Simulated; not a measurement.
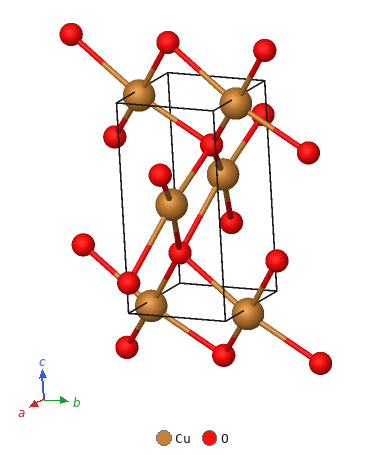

Crystal structure, ball-and-stick style, seen slightly off an axis. One simulation cell is framed, with atoms on its boundary repeated. Neighbours across the faces are drawn wherever a bond reaches them.

```xyz
4
Lattice="2.4528 1.7711 0.0026 2.4209 -1.7274 -0.0159 0.8989 -0.0194 -5.1027" Properties=species:S:1:pos:R:3 pbc="T T T"
Cu    4.6196   -0.7559   -4.9651
Cu    1.8478   -0.8683   -2.7692
O     3.2025   -0.3904   -3.7825
O     2.5823    0.4632   -1.2558
```

All computed values are from DFT, PAW plane waves, BLYP. Settings: 420 eV cutoff, 6×6×4 k-mesh, Methfessel-Paxton smearing of 0.12 eV, no spin polarisation.

Q: How charged are the atoms, by the Bader scheme?

A: Cu +0.99 e; O -1.02 to -0.96 e.

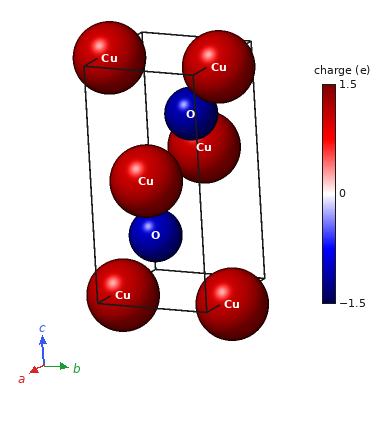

The atoms coloured by those charges.

Where the cell comes from: a known structure type with the cell strained and the atoms shaken on purpose. No relaxation was applied. An electronic-structure calculation with the program was run on it.

At this level of theory the cell isn't at rest (compressed, at 5 GPa and force components up to 3.6 eV/Å), so its distances can differ from those at equilibrium, the more so the softer the solid.

The run behind this (4 atoms in its input) took 40 s (wall time) on 2 threads (processor not recorded). The program was a development build.
